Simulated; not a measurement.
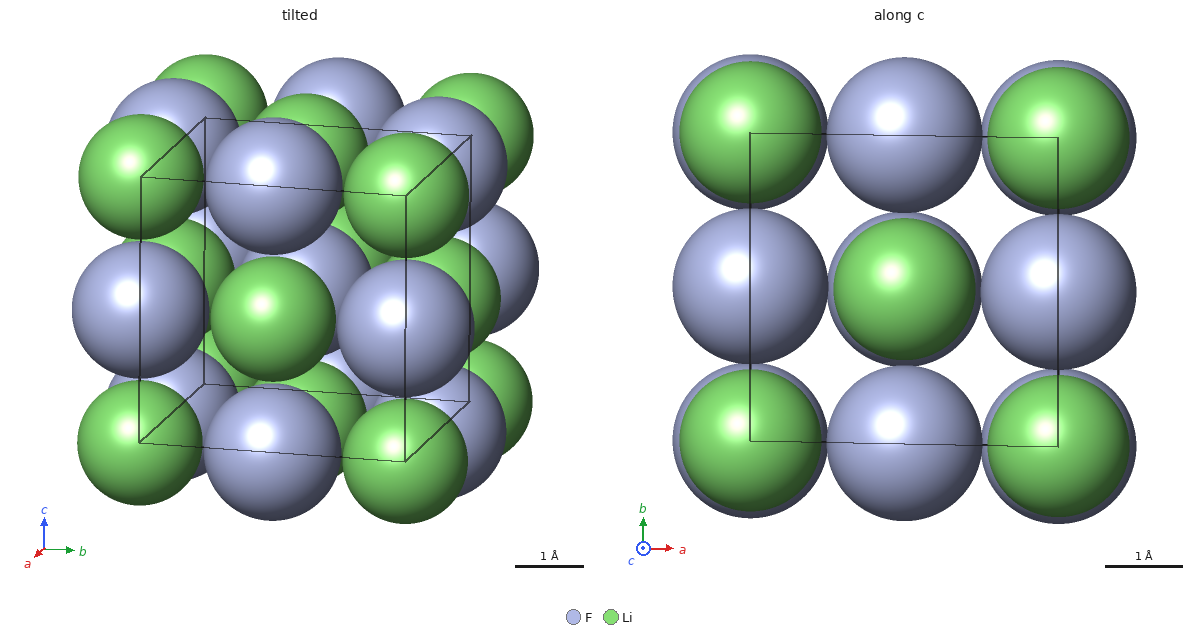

View slightly off an axis and along the c axis, drawn as a space-filling model. Atoms at the boundary of the drawn cell (a repeat of the simulation cell) (the box) are drawn once for each face, edge or corner they touch.

LiF, a = 4.033 Å, b = 4.033 Å, c = 4.033 Å, α = 91.04°, β = 91.04°, γ = 91.04°. Strictly the space group is R-3m (No. 166, within 0.01 Å). It is a distorted form of a face-centred cubic structure, space group Fm-3m (No. 225) within 0.25 Å: rock salt (NaCl type). Origin of the cell: a structure type filled with these elements by a generator (whether the compound takes this form wasn't checked). The cell was then strained or its atoms displaced on purpose. It was run through an electronic-structure code as a DFT input.

This one geometry was computed with an electronic-structure code (DFT, plane waves, PAW) at three levels of theory: HSE06, PBE and r2SCAN. It was relaxed with r2SCAN and then strained.

**Which level gives the highest pressure at this volume, and what does that say about its equilibrium volume?**

Highest: PBE (1.9 GPa), which points to the largest equilibrium volume. Lowest, with the smallest volume: r2SCAN (-2.3 GPa). Levels within 0.5 GPa of each other can't be told apart.

**How does the band gap change with the level of theory?**

PBE: a gap of 8.96 eV, direct; r2SCAN: a gap of 9.93 eV, direct; HSE06: a gap of 11.27 eV, direct.

**Collect the results in a table.**

| level | cutoff (eV) | k-mesh of the run's cell | gap (eV) | pressure (GPa) |
| --- | --- | --- | --- | --- |
| HSE06 | 420 | 8×8×8 | 11.27 | -1.1 |
| PBE | 420 | 10×10×10 | 8.96 | 1.9 |
| r2SCAN | 500 | 10×10×10 | 9.93 | -2.3 |

Gaps are taken on the k-mesh, the band path or extra points of each run.

Wall-clock times with 2 atoms in the input: PBE single point, 0.71 s on 2 threads; r2SCAN single point, 1.4 s on 2 threads; HSE06 single point, 19 s on one NVIDIA H100 GPU, with 2 threads. They ran on 2 threads of AMD EPYC 7R13 (Zen 3), plus one NVIDIA H100 GPU for one of the runs. Each time covers all that its run computed. The hosts were shared, and the program was a development build.
